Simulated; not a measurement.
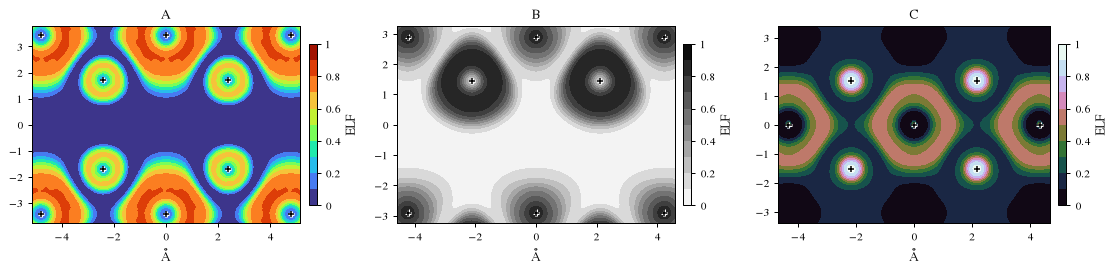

The electron localisation function of 3 systems, each on a plane through atoms (crosses mark nuclei in the plane).

Computed with DFT, PBE, plane waves, PAW.

System 1: AgCl, the (100) plane of the conventional cell. Space group I-4m2; started from the zincblende prototype, which need not be the ambient phase; changed on purpose from its base cell (uniaxial x strain -3.1%); computed pressure about 2 GPa in this cell.

```
Ag Cl
1.0
     0.00000   -2.99325   -2.99325
     0.00000    2.99325   -2.99325
     5.79971    0.00000    0.00000
Ag Cl
2 2
Direct
  0.50000 0.50000 0.50000
  0.00000 0.00000 0.00000
  0.50000 0.00000 0.25000
  0.00000 0.50000 0.75000
```

System 2: Cu2Te, the (010) plane of the conventional cell. Space group I4/mmm; started from the antifluorite prototype, which need not be the ambient phase; changed on purpose from its base cell (uniaxial z strain -0.5%); computed pressure about 2 GPa in this cell; computed without spin polarisation.

```
Te Cu
1.0
     3.05957   -3.05957    0.00000
     3.05957    3.05957    0.00000
     0.00000    0.00000    6.08855
Te Cu
2 4
Direct
  0.00000 0.00000 0.00000
  0.50000 0.50000 0.50000
  0.00000 0.50000 0.25000
  0.50000 0.00000 0.75000
  0.50000 0.00000 0.25000
  0.00000 0.50000 0.75000
```

System 3: Na2Se, the (100) plane of the conventional cell. Space group I4/mmm; started from the antifluorite prototype, which need not be the ambient phase; changed on purpose from its base cell (uniaxial z strain +1.1%).

> Which map belongs to which system?

Panel A is system 3, Na2Se: the plane holds Se and Na. Na–Se (2.95 Å): the ELF is about 0.60 at the midpoint (a closed-shell, largely ionic contact). Panel B is system 1, AgCl: the plane holds Ag and Cl. Ag–Cl (2.57 Å): the ELF peaks at about 0.85 in the valence shell of Cl, 0.7 Å from its nucleus, and drops to about 0.10 between the two atoms; no localised pair shows between them. Panel C is system 2, Cu2Te: the plane holds Te and Cu. Cu–Te (2.65 Å): the ELF is about 0.45 at the midpoint.

Cost: 3 timed runs behind this (PBE single point; inputs of 2 to 3 atoms) took 3.9 to 20 s of wall time each, on 2 to 4 threads (processor not recorded). Launch command of the longest: `dft run input.yaml --threads 2 --pin off --max-ram 2211MiB --backend cpu --events-out ev --progress --plain --runs-dir out`. The program was a development build.
